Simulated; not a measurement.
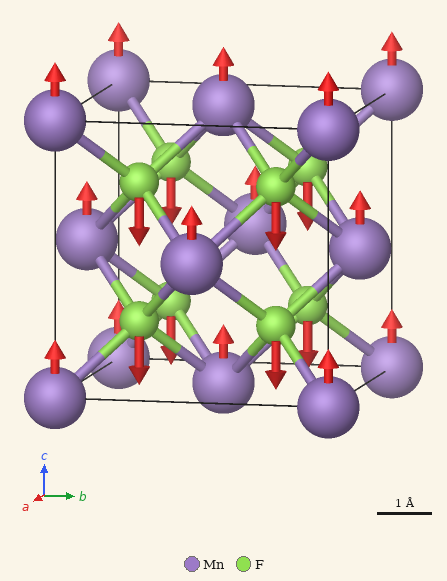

One vibrational mode of solid MnF2 (a generated structure) at the zone centre. Displacements are drawn as red arrows; their common scale and sign are arbitrary. A ball-and-stick model of the conventional cell (4 times the calculation's cell), seen slightly off an axis. Lengths and directions refer to the drawn axes.

All numbers below come from DFT PBE, scalar-relativistic, plane waves, PAW. Set-up: plane-wave cutoff 420 eV; k-point mesh 10 × 10 × 10; occupations gaussian; smearing width 0.02 eV; collinear spin.

Frequencies are those without the non-analytic (LO–TO) term.

Describe the mode and give its frequency.

Answer. This is the T₁u mode (triply degenerate; one member of the set is drawn) at 5.12 THz, the lowest optical level, infrared-active by symmetry. The F sublattice moves against the Mn sublattice, along c; the kinetic energy is shared as F 59 %, Mn 41 %. Its infrared intensity is 20 (D/Å)²/amu for the set. The value is the transverse one; the longitudinal partner lies at 409 cm⁻¹.

The PBE phonon run behind this took 6.6 min of wall time on one thread of Arm Neoverse V2, with a peak memory of 1.4 GiB. Launch command: `dft run input.yaml --threads 1 --pin off --max-ram 3072MiB --backend cpu --events-out ev --progress --plain --runs-dir out`. The host was shared, and the program was a development build.
